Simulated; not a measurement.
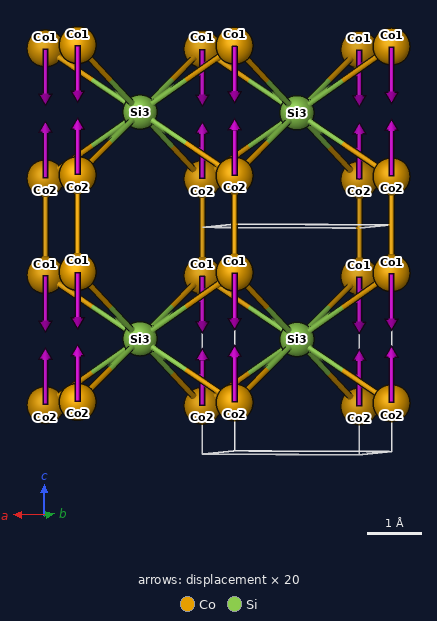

A relaxation of crystalline Co$_{2}$Si (a generated structure, set up in P4/mmm) (coarse preliminary run). The starting structure is drawn; purple arrows show the displacements (the part carried along by the change of the cell is left out), magnified 20 times.

A ball-and-stick model of the cell of the calculation, repeated 2 × 1 × 2 with one cell outlined, seen from a free direction.

Method: DFT PBE, scalar-relativistic, plane waves, PAW. Settings: plane-wave cutoff 420 eV; k-point mesh 6 × 6 × 4; occupations gaussian; smearing width 0.1 eV; collinear spin; cell and atoms relaxed; force threshold 0.04 eV/Å; at most 70 steps.

What happened in the run?

Answer. After 8 accepted moves (10 points after the start) the energy has fallen by 2.023 eV per cell of the calculation. The largest force component goes from 6.9 to 0.0017 eV/Å. Pressure: 4.82 GPa at the start and −0.19 GPa at the end. The SCF was repeated twice at an unchanged geometry on a basis and grid sized afresh for the cell, which shifted the energy by 38.5 meV per cell of the calculation at most. The largest moves relative to the cell, 0.055 Å, are those of Co1 and Co2. Co1 goes along −c. Si stays in place. The drawn cell changes as follows: a = b 3.014 → 2.639 Å (−12.4 %), c 4.266 → 5.040 Å (+18.1 %); the volume changes by −9.4 %. Near-neighbour distances that change, for instance: Co1–Co2 1.821 → 2.260 Å, Si3–Si3 3.014 → 2.639 Å, Co1–Co2 (another image) 2.446 → 2.779 Å, Co1–Si3 2.457 → 2.327 Å. Among the angles between lasting bonds that change: Si3–Co1–Si3 120.3° → 106.7°, Co2–Co1–Si3 119.8° → 126.7°, Si3–Co1–Si3 75.7° → 69.1°. The space group stays P4/mmm (No. 123).

Timing: the PBE cell relaxation behind this (3 atoms in its input) took 56 s of wall time on one thread of Arm Neoverse V1, with a peak memory of 0.34 GiB. Launch command: `dft run input.yaml --threads 1 --pin off --max-ram 2560MiB --backend cpu --events-out ev --progress --plain --runs-dir out`. The host was shared with other jobs. The program was a development build.
